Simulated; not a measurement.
**Geometry relaxation of PtS2**

The run: geometry relaxation of PtS2 (Pn-3m, 6 atoms in the cell). Method and program: DFT PBE, scalar-relativistic, plane waves, PAW, no spin polarisation.

The structure was made by a generator, so it may or may not be a known phase. Figures and captions count atoms from 1; the log counts them from 0 in places.

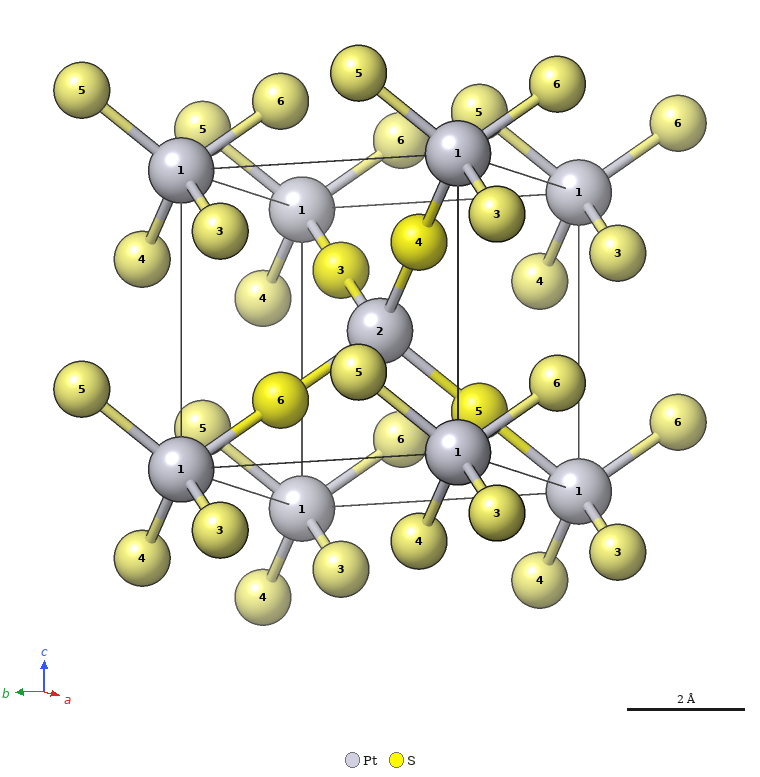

The starting structure (ball-and-stick view of the cell of the calculation, seen at an oblique angle; neighbours outside the cell are drawn fainter; atoms are numbered from 1 in the order of the input).

Input file
```yaml
crystal:
  lattice:
    - [5.202754719, 0.0, 0.0]
    - [0.0, 5.202754719, 0.0]
    - [0.0, 0.0, 5.202754719]
  atoms:
    - { symbol: Pt, position: [0.0, 0.0, 0.0] }
    - { symbol: Pt, position: [0.5, 0.5, 0.5] }
    - { symbol: S, position: [0.75, 0.75, 0.75] }
    - { symbol: S, position: [0.25, 0.25, 0.75] }
    - { symbol: S, position: [0.75, 0.25, 0.25] }
    - { symbol: S, position: [0.25, 0.75, 0.25] }
basis:
  ecutwfc: 420
kpoints:
  mp_grid: { grid: [8, 8, 8] }
hamiltonian:
  xc: pbe
scf:
  occupations: { method: gaussian, width: 0.1 }
output:
  forces: true
  stress: true
  eigenvalues: true
  write_density: true
  write_potential: true
  elf: true
  volumetric_format: npy
relax:
  adjacent_minimum: "off"
  f_tol: 0.01
  max_steps: 80
  cell: { stress_tol: 0.05 }
```

Run as:
```bash
dft run input.yaml --threads 1 --pin off --max-ram 2560MiB --backend cpu --events-out ev --progress --plain --runs-dir out
```

What the program printed
```
Engine: dft, aarch64-unknown-linux-gnu
Pseudopotentials: kind: paw
Pseudopotential: Pt, paw, valence charge 18, recommended cutoff 420 eV (normal), Pt.paw
Pseudopotential: S, paw, valence charge 6, recommended cutoff 420 eV (normal), S.paw
Functional definition: PBE
  parameter kappa = 0.804
  parameter beta = 0.06672455060314922
  exchange = pbe_x(kappa = kappa, mu = beta*pi^2/3)
  correlation = pbe_c(beta = beta)
Crystal: 6 atoms, lattice volume = 140.832 Å³
Basis set: ecut = 420 eV, 2777 PW (Γ), exchange–correlation on 72×72×72 points (8 copies of the dense FFT grid, shifted against one another)
Bands: 36, of which v1, the nominal top of the filled ones, is band 30 counted from 1 (29 counted from 0)
Symmetry: 48 space group operations
Space group: Pn-3m (ITA 224), of the structure as read, at distance tolerance 5.2e-5 Å
k-points: 35 of 512
Non-local potential: Pt, projectors of the file, l = 0: 3, l = 1: 2, l = 2: 2, l = 3: 1
Non-local potential: S, projectors of the file, l = 0: 2, l = 1: 2, l = 2: 2
PAW form: soft (Blöchl's): semilocal exchange-correlation on the pseudo side does not see the compensation charge
PAW one-centre angular grid: Pt, 590 points (default); XC on 64 Gauss nodes
PAW one-centre angular grid: S, 110 points (default); XC on 64 Gauss nodes
Initial density: superposition of atomic densities (neutral atoms: chi_scale 0, normalization atom), corrected by the library's trained network
Initial wavefunctions: pseudopotential atomic-orbital guess
Functional: x = pbe(κ = 0.804, μ = 0.2195149727645171), c = pbe(β = 0.06672455060314922)
SCF iter   1: F=—  HF=-28651.601097 eV  |F-HF|=—  |Δ(HF+E_count)|=         —  Δρ=4.62e-3  dr2=6.08e-2  ethr=1.77e-3  ⟨swp⟩=6.5  Hψ=5256  notcnv=0
preconditioner: auto → Kerker (q_TF=auto, 2.367 Å⁻¹)  [metal: Δε(μ)=0.021 eV  Ē_g=7.624 eV  σ=0.100 eV  W_gap=0.12  n_scr=26 (ndim 8)  ℏωp=20.8 eV  f_vac=0.001  D(μ)=7.08/eV (n_scr^D=80)]
SCF iter   2: F=—  HF=-28651.595463 eV  |F-HF|=—  |Δ(HF+E_count)|=   5.63e-3  Δρ=2.57e-3  dr2=1.94e-2  ethr=1.01e-4  ⟨swp⟩=1.0  Hψ=1540  notcnv=0
SCF iter   3: F=—  HF=-28651.593579 eV  |F-HF|=—  |Δ(HF+E_count)|=   1.88e-3  Δρ=4.61e-4  dr2=5.37e-4  ethr=3.24e-5  ⟨swp⟩=2.2  Hψ=1954  notcnv=0
SCF iter   4: F=—  HF=-28651.593766 eV  |F-HF|=—  |Δ(HF+E_count)|=   1.87e-4  Δρ=1.60e-4  dr2=4.73e-5  ethr=8.94e-7  ⟨swp⟩=2.8  Hψ=2102  notcnv=0
SCF iter   5: F=—  HF=-28651.594292 eV  |F-HF|=—  |Δ(HF+E_count)|=   5.26e-4  Δρ=4.44e-5  dr2=3.44e-6  ethr=7.89e-8  ⟨swp⟩=2.0  Hψ=1835  notcnv=0
SCF iter   6: F=—  HF=-28651.594297 eV  |F-HF|=—  |Δ(HF+E_count)|=   4.58e-6  Δρ=8.40e-6  dr2=1.13e-7  ethr=5.74e-9  ⟨swp⟩=2.0  Hψ=1923  notcnv=0
SCF iter   7: F=-28651.594297 eV  HF=-28651.594297 eV  |F-HF|=1.16e-8  |Δ(HF+E_count)|=   1.83e-7  Δρ=2.20e-6  dr2=8.37e-9  ethr=1.67e-10  ⟨swp⟩=11.3  Hψ=8456  notcnv=0
SCF 1 converged in 7 iterations: F = -28651.594297 eV  dr2 = 8.37e-9
  greatest PAW one-centre occupation: 1.000 electrons in one spin orbital (limit 2), on the Pt atom at site 1 (counted from 0), in its partial waves of l = 0
relax step   1: F+E_penalty+E_count = -28651.59429696 eV  Δ(F+E_penalty+E_count) = +0.000e0 eV  max|allowed force component| = 3.855e-18 eV/Å  Δτ_max = 0.0000 Å  P = +0.131 GPa  Ω = 140.832 Å³  (7 SCF iters, dr2 threshold 1.00e-7 eV, accepted)
Crystal: 6 atoms, lattice volume = 141.038 Å³
Initial density: handed on by an earlier stage of this run
Initial wavefunctions: those handed on with the density
iter 1 solved again at ethr=6.05e-8 eV; its pass at ethr=3.10e-3 eV (dr2=3.63e-5 eV) is discarded
SCF iter   1: F=—  HF=-28651.593885 eV  |F-HF|=—  |Δ(HF+E_count)|=         —  Δρ=1.45e-4  dr2=5.19e-5  ethr=6.05e-8  ⟨swp⟩=2.0  Hψ=5548  notcnv=0
preconditioner: auto → Kerker (q_TF=auto, 2.366 Å⁻¹)  [metal: Δε(μ)=0.007 eV  Ē_g=7.622 eV  σ=0.100 eV  W_gap=0.04  n_scr=26 (ndim 8)  ℏωp=20.7 eV  f_vac=0.000  D(μ)=7.05/eV (n_scr^D=80)]
SCF iter   2: F=—  HF=-28651.594361 eV  |F-HF|=—  |Δ(HF+E_count)|=   4.76e-4  Δρ=7.05e-5  dr2=1.17e-5  ethr=6.05e-8  ⟨swp⟩=1.0  Hψ=1260  notcnv=0
SCF iter   3: F=—  HF=-28651.594358 eV  |F-HF|=—  |Δ(HF+E_count)|=   2.30e-6  Δρ=1.14e-5  dr2=2.73e-7  ethr=1.95e-8  ⟨swp⟩=1.4  Hψ=1504  notcnv=0
iter 4 did not close the SCF: its close was put off for the readings that it lacked (scf_convergence_deferred on its scf_iter line)
SCF iter   4: F=-28651.594358 eV  HF=-28651.594358 eV  |F-HF|=1.70e-9  |Δ(HF+E_count)|=   4.86e-8  Δρ=2.17e-6  dr2=5.60e-9  ethr=4.56e-10  ⟨swp⟩=2.7  Hψ=1934  notcnv=0
iter 5 did not close the SCF: its close was put off for the readings that it lacked (scf_convergence_deferred on its scf_iter line)
SCF iter   5: F=-28651.594358 eV  HF=-28651.594358 eV  |F-HF|=3.64e-10  |Δ(HF+E_count)|=   2.15e-9  Δρ=5.80e-7  dr2=4.05e-10  ethr=9.33e-12  ⟨swp⟩=2.0  Hψ=2005  notcnv=0
SCF iter   6: F=-28651.594358 eV  HF=-28651.594358 eV  |F-HF|=7.28e-11  |Δ(HF+E_count)|=  3.93e-10  Δρ=1.53e-7  dr2=4.89e-11  ethr=1.00e-12  ⟨swp⟩=4.4  Hψ=6355  notcnv=0
SCF 2 converged in 6 iterations: F = -28651.594358 eV  dr2 = 4.89e-11
relax step   2: F+E_penalty+E_count = -28651.59435834 eV  Δ(F+E_penalty+E_count) = -6.137e-5 eV  max|allowed force component| = 4.742e-17 eV/Å  Δτ_max = 0.0000 Å  P = +0.011 GPa  Ω = 141.038 Å³  energy of the carried Pulay correction = -2.959e-5 eV  (6 SCF iters, accepted)
Initial wavefunctions: pseudopotential atomic-orbital guess (no wavefunctions were taken with the density)
iter 1 solved again at ethr=4.02e-7 eV; its pass at ethr=3.10e-3 eV (dr2=2.41e-4 eV) is discarded
SCF iter   1: F=—  HF=-28651.593907 eV  |F-HF|=—  |Δ(HF+E_count)|=         —  Δρ=2.69e-6  dr2=2.18e-9  ethr=4.02e-7  ⟨swp⟩=3.0  Hψ=8412  notcnv=0
eigensolver tolerance schedule: the retry pair's looser diagonalisation over-reported the residual by 110629.30 of it (diagonalisation noise at an unbounded share of the residual, at the tolerance the schedule requests for it); recorded, not acted on — ethr = c·dr2/N_el stays at c = 1.0e-1
SCF iter   2: F=—  HF=-28651.594389 eV  |F-HF|=—  |Δ(HF+E_count)|=   4.81e-4  Δρ=1.27e-6  dr2=5.36e-10  ethr=3.63e-12  ⟨swp⟩=3.8  Hψ=3490  notcnv=0
SCF iter   3: F=—  HF=-28651.594389 eV  |F-HF|=—  |Δ(HF+E_count)|=  1.67e-10  Δρ=6.08e-7  dr2=1.29e-10  ethr=1.00e-12  ⟨swp⟩=2.0  Hψ=2223  notcnv=0
iter 4 did not close the SCF: its close was put off for the readings that it lacked (scf_convergence_deferred on its scf_iter line)
SCF iter   4: F=-28651.594389 eV  HF=-28651.594389 eV  |F-HF|=1.46e-11  |Δ(HF+E_count)|=  1.09e-10  Δρ=7.38e-8  dr2=6.74e-12  ethr=1.00e-12  ⟨swp⟩=1.0  Hψ=1260  notcnv=0
iter 5 did not close the SCF: its close was put off for the readings that it lacked (scf_convergence_deferred on its scf_iter line)
SCF iter   5: F=-28651.594389 eV  HF=-28651.594389 eV  |F-HF|=3.64e-12  |Δ(HF+E_count)|=    0.00e0  Δρ=2.59e-8  dr2=1.14e-12  ethr=1.00e-12  ⟨swp⟩=1.0  Hψ=1260  notcnv=0
iter 6 did not close the SCF: its close was put off for the readings that it lacked (scf_convergence_deferred on its scf_iter line)
SCF iter   6: F=-28651.594389 eV  HF=-28651.594389 eV  |F-HF|=7.28e-12  |Δ(HF+E_count)|=    0.00e0  Δρ=3.68e-9  dr2=2.47e-14  ethr=1.00e-12  ⟨swp⟩=1.0  Hψ=1260  notcnv=0
iter 7 did not close the SCF: its close was put off for the readings that it lacked (scf_convergence_deferred on its scf_iter line)
SCF iter   7: F=-28651.594389 eV  HF=-28651.594389 eV  |F-HF|=7.28e-12  |Δ(HF+E_count)|=  3.64e-12  Δρ=2.35e-9  dr2=4.97e-15  ethr=1.00e-12  ⟨swp⟩=1.0  Hψ=1260  notcnv=0
SCF iter   8: F=-28651.594389 eV  HF=-28651.594389 eV  |F-HF|=1.82e-11  |Δ(HF+E_count)|=  1.09e-11  Δρ=1.21e-9  dr2=1.23e-15  ethr=1.00e-12  ⟨swp⟩=3.0  Hψ=3435  notcnv=0
SCF 3 converged in 8 iterations: F = -28651.594389 eV  dr2 = 1.23e-15
relax step   3: F+E_penalty+E_count = -28651.59438854 eV  Δ(F+E_penalty+E_count) = -3.021e-5 eV  max|allowed force component| = 4.780e-17 eV/Å  Δτ_max = 0.0000 Å  P = +0.010 GPa  Ω = 141.038 Å³  stress off target by 1.04e-2 GPa  SCF on the basis re-selected at this cell (its energy is not comparable with the rows above)  (8 SCF iters)
```

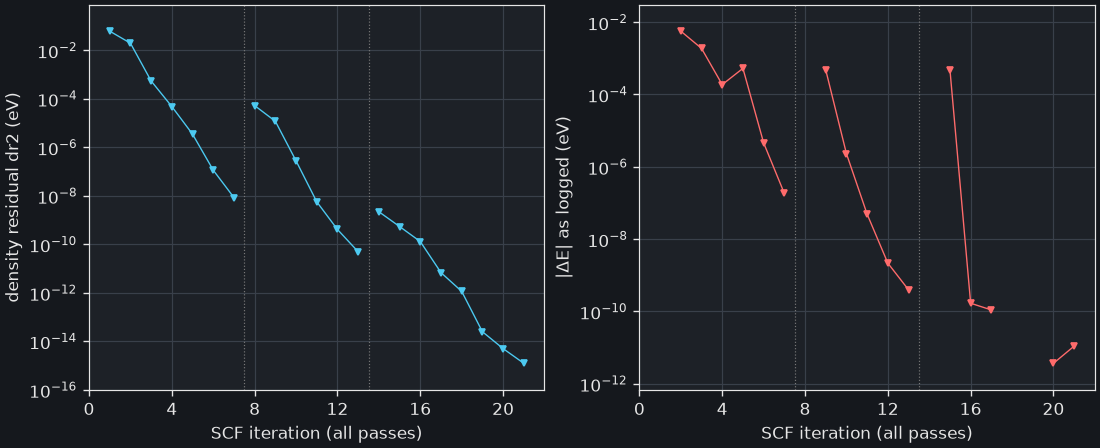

Convergence of the self-consistent field: density residual dr2 and size of the energy change against the SCF iteration. The dotted lines part the SCF passes of the relaxation: geometry steps, rejected trials and re-solves on a re-selected basis. The passes take 7, 6 and 8 iterations.

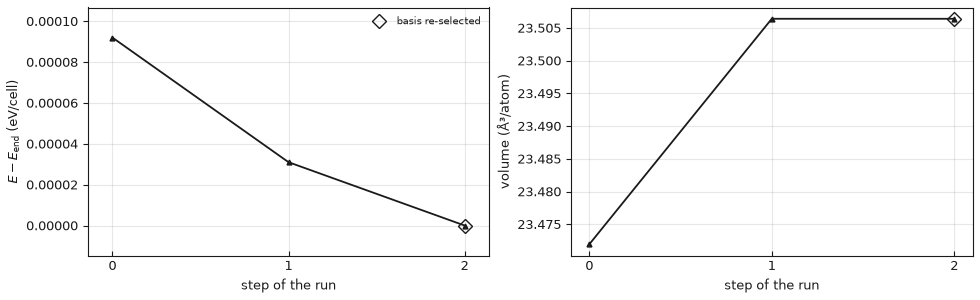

Progress of the relaxation, step by step (the first geometry is step 0 here and step 1 in the log). No atom moves by more than 0.005 Å relative to the cell. Cell: a = b = c 5.203 → 5.205 Å (0.0 %). Volume +0.1 %. The space group stays Pn-3m (No. 224). The energy falls by 0.1 meV per cell of the calculation in 1 geometry step. All forces vanish by symmetry, so only the cell relaxes. The pressure goes from 0.13 to 0.01 GPa. A last SCF at the same geometry on a re-selected plane-wave basis shifts the energy by next to nothing (0.0 meV per cell of the calculation).

```
basis re-selected at this cell: Δ(F+E_penalty+E_count) = -3.021e-5 eV, ΔP = -0.000 GPa vs the last step (what re-selecting the basis moved, of the pressure what is left beyond the Pulay correction that the steps carried, after the strain that the cell walked since its last selection, with what the two solves' SCF thresholds leave and, on support functions, any second-order correction that the steps lacked; it is no measure of the basis error at this ecutwfc). This SCF's stress stands 1.04e-2 GPa from its target on what of the cell is left free (relax.cell.stress_tol is 5.00e-2 GPa) and its largest allowed force component is 4.78e-17 eV/Å (relax.f_tol is 1.00e-2 eV/Å): within both
SCF converged after 8 iterations
Free energy (F): -28651.594389 eV
Harris-Foulkes:  -28651.594389 eV  (|F-HF|=1.82e-11)
Internal energy: -28651.559122 eV  (E = F + TS)
E sigma→0 (E₀):  -28651.576755 eV
Entropy (-TS):   -0.035266 eV (-5.878 meV/atom)
Fermi energy:    6.825635 eV
--- Per-component energies (eV) ---
  E_band       = -849.576728
  E_kinetic    = 1694.463809
  E_local      = -6467.714997  (includes V_loc(G=0)·N_el)
  E_nonlocal   = 513.351652
  E_hartree    = 2476.819637
  E_xc         = -905.236838
  E_vxc        = -946.235773  (∫ρ·V_xc dr)
  E_paw        = -21309.037032  (= ΣΔE_a)
  E_vpaw       = -597.081104  (= ΣTr[D̂ρ^β])
  E_aug_tail   = 0.000411  (compensation charges beyond the density's cutoff)
  E_ewald      = -4654.205763
  E_smearing   = -0.035266  (= −TS)
  E_closure    = 0.000000  (closes the sum)
  Σ components = -28651.594389   (vs F -28651.594389, Δ=0.00e0)
--- Forces (eV/Å), atoms counted from 1 ---
  atom   1  Pt     0.00000000     0.00000000     0.00000000
  atom   2  Pt    -0.00000000    -0.00000000    -0.00000000
  atom   3  S     -0.00000000     0.00000000    -0.00000000
  atom   4  S     -0.00000000     0.00000000    -0.00000000
  atom   5  S     -0.00000000     0.00000000    -0.00000000
  atom   6  S     -0.00000000    -0.00000000    -0.00000000
  max |Σ_I F_I| component: 6.94e-18 eV/Å
--- Stress (GPa, compression-positive) ---
        0.010424       0.000000      -0.000000
        0.000000       0.010424      -0.000000
       -0.000000      -0.000000       0.010424
  P = ⅓ Tr σ = 0.0104 GPa (0.104 kbar)
--- Band table (eV; the first three rows and the last of 35) ---
  k-point 0: bands = ["-92.2940", "-92.2939", "-46.5331", "-46.5331", "-46.5331", "-46.5320", "-46.5320", "-46.5320", "-6.7924", "-5.5468", "-5.5468", "-5.5468", "0.1544", "0.8005", "0.8005", "0.8005", "1.4915", "1.4915", "3.2173", "3.2173", "3.7585", "3.7585", "3.7585", "5.1597", "5.1597", "5.1597", "5.5316", "5.5316", "5.5316", "6.6798", "6.6798", "9.3212", "9.3212", "9.3212", "9.4855", "12.4567"]
  k-point 1: bands = ["-92.2940", "-92.2939", "-46.5331", "-46.5331", "-46.5331", "-46.5320", "-46.5320", "-46.5320", "-6.7505", "-5.6008", "-5.5478", "-5.5478", "0.1764", "0.7717", "0.8037", "0.8037", "1.5391", "1.5449", "3.1146", "3.1801", "3.7353", "3.7353", "3.8311", "5.0429", "5.1497", "5.1497", "5.6070", "5.6228", "5.6228", "6.6495", "6.6813", "8.6373", "9.0890", "9.0890", "10.2622", "12.5161"]
  k-point 2: bands = ["-92.2940", "-92.2939", "-46.5330", "-46.5330", "-46.5329", "-46.5322", "-46.5321", "-46.5321", "-6.6292", "-5.7513", "-5.5502", "-5.5502", "0.2388", "0.6918", "0.8108", "0.8108", "1.6789", "1.7135", "2.8546", "3.0404", "3.7000", "3.7000", "4.0107", "4.7875", "5.0545", "5.0545", "5.7917", "5.9352", "5.9352", "6.5606", "6.7090", "7.9925", "8.5687", "8.5687", "11.1420", "12.6506"]
  k-point 34: bands = ["-92.2940", "-92.2939", "-46.5330", "-46.5330", "-46.5330", "-46.5321", "-46.5321", "-46.5321", "-6.0686", "-5.7843", "-5.7843", "-5.7843", "-0.1402", "0.8002", "0.8002", "0.8002", "2.4523", "2.4523", "2.8610", "2.8610", "2.8610", "3.2292", "3.2292", "4.0624", "4.0624", "4.0624", "6.2786", "6.2786", "6.2786", "8.2559", "8.2559", "9.0071", "9.0071", "9.0071", "9.8642", "13.4335"]
--- Relaxed structure (2 steps of the walk, 2 accepted, 1 SCFs on fresh bases) ---
  F+E_penalty+E_count = -28651.59438854 eV   max|allowed force component| = 4.780e-17 eV/Å   (the final SCF, on the basis selected at the relaxed cell)
  cell:  # Å, volume = 141.0384 Å³
    - [5.20530010739984, -4.012354050806741e-36, 1.2037062152420224e-35]
    - [-1.2037062152420224e-35, 5.20530010739984, 4.012354050806741e-36]
    - [1.2037062152420224e-35, 4.012354050806741e-36, 5.20530010739984]
  atoms:
    - { symbol: Pt, position: [1.3174632555896556e-36, 6.1856506512441145e-37, 1.7673287574983183e-37] }
    - { symbol: Pt, position: [0.5, 0.5, 0.5] }
    - { symbol: S, position: [0.7500000000000001, 0.7500000000000001, 0.7500000000000001] }
    - { symbol: S, position: [0.25, 0.25, 0.7500000000000001] }
    - { symbol: S, position: [0.7500000000000001, 0.25, 0.25] }
    - { symbol: S, position: [0.25, 0.7500000000000001, 0.25] }
```

Trajectory as extended XYZ (Å, eV, eV/Å), 3 frames, from step=1 to step=3
```
6
Lattice="5.2028 0.0000 0.0000 0.0000 5.2028 0.0000 0.0000 0.0000 5.2028" Properties=species:S:1:pos:R:3:forces:R:3 step=1 energy=-28651.59430 pressure_GPa=0.13
Pt    0.0000    0.0000    0.0000    0.0000   0.0000   0.0000
Pt    2.6014    2.6014    2.6014    0.0000   0.0000   0.0000
S     3.9021    3.9021    3.9021    0.0000   0.0000   0.0000
S     1.3007    1.3007    3.9021    0.0000   0.0000   0.0000
S     3.9021    1.3007    1.3007    0.0000   0.0000   0.0000
S     1.3007    3.9021    1.3007    0.0000   0.0000   0.0000
6
Lattice="5.2053 0.0000 0.0000 0.0000 5.2053 0.0000 0.0000 0.0000 5.2053" Properties=species:S:1:pos:R:3:forces:R:3 step=2 energy=-28651.59436 pressure_GPa=0.01
Pt    0.0000    0.0000    0.0000    0.0000   0.0000   0.0000
Pt    2.6027    2.6027    2.6027    0.0000   0.0000   0.0000
S     3.9040    3.9040    3.9040    0.0000   0.0000   0.0000
S     1.3013    1.3013    3.9040    0.0000   0.0000   0.0000
S     3.9040    1.3013    1.3013    0.0000   0.0000   0.0000
S     1.3013    3.9040    1.3013    0.0000   0.0000   0.0000
6
Lattice="5.2053 0.0000 0.0000 0.0000 5.2053 0.0000 0.0000 0.0000 5.2053" Properties=species:S:1:pos:R:3:forces:R:3 step=3 energy=-28651.59439 pressure_GPa=0.01
Pt    0.0000    0.0000    0.0000    0.0000   0.0000   0.0000
Pt    2.6027    2.6027    2.6027    0.0000   0.0000   0.0000
S     3.9040    3.9040    3.9040    0.0000   0.0000   0.0000
S     1.3013    1.3013    3.9040    0.0000   0.0000   0.0000
S     3.9040    1.3013    1.3013    0.0000   0.0000   0.0000
S     1.3013    3.9040    1.3013    0.0000   0.0000   0.0000
```

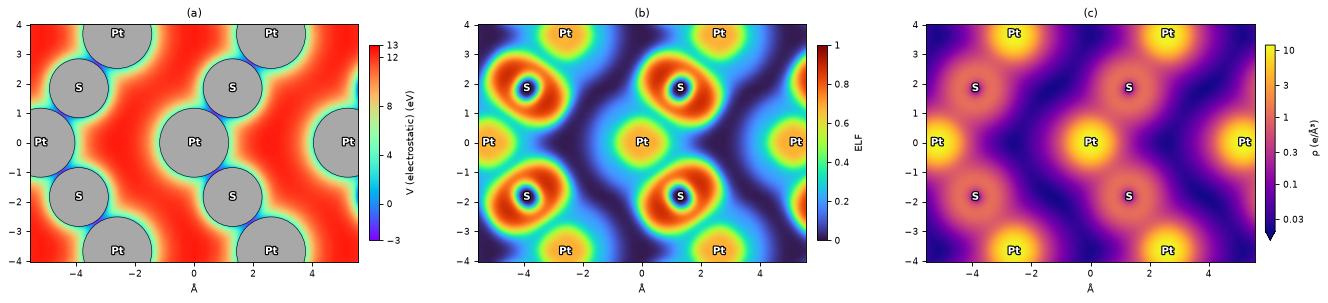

(a) electrostatic potential energy of an electron; (b) ELF; (c) valence electron density on the (101) plane of the conventional cell. Grey discs, where drawn, cover atomic cores. Pt–S (2.25 Å): ρ at the midpoint is about 0.82 e/Å³; the ELF is about 0.40 at the midpoint. Away from the nuclei the density in this plane falls to 0.02 e/Å³ at its lowest. The strong features right at Pt lie inside the PAW spheres (semicore, d or f shells) and say nothing about bonding. Outside the cores the potential energy rises away from the atoms and is highest about 2.2 Å from the nearest atoms; outside the discs it spans about 14 eV, and its zero is arbitrary. The plotted fields are those of the smooth pseudo-waves, so they aren't physical inside the PAW spheres.

Key numbers

| quantity | value |
| --- | --- |
| outcome | converged |
| space group (tolerance 0.01 Å) | Pn-3m (224) |
| electrons treated | 60 |
| free energy | −28651.5944 eV |
| Fermi energy | 6.826 eV |
| gap on the k-point mesh | none (metallic) |
| pressure | 0.01 GPa |
| final volume | 141.04 Å³ |
| largest force (length of the vector) at the end | under 0.001 eV/Å |
| final cell | a = 5.205 Å, b = 5.205 Å, c = 5.205 Å, α = 90.00°, β = 90.00°, γ = 90.00° |
| hardware | 1 thread of Arm Neoverse V2, 64 GiB of memory available, shared host |
| wall time | 31 s |
| peak memory | 0.44 GiB |

Remarks

Spin–orbit coupling is left out, which matters for Pt.
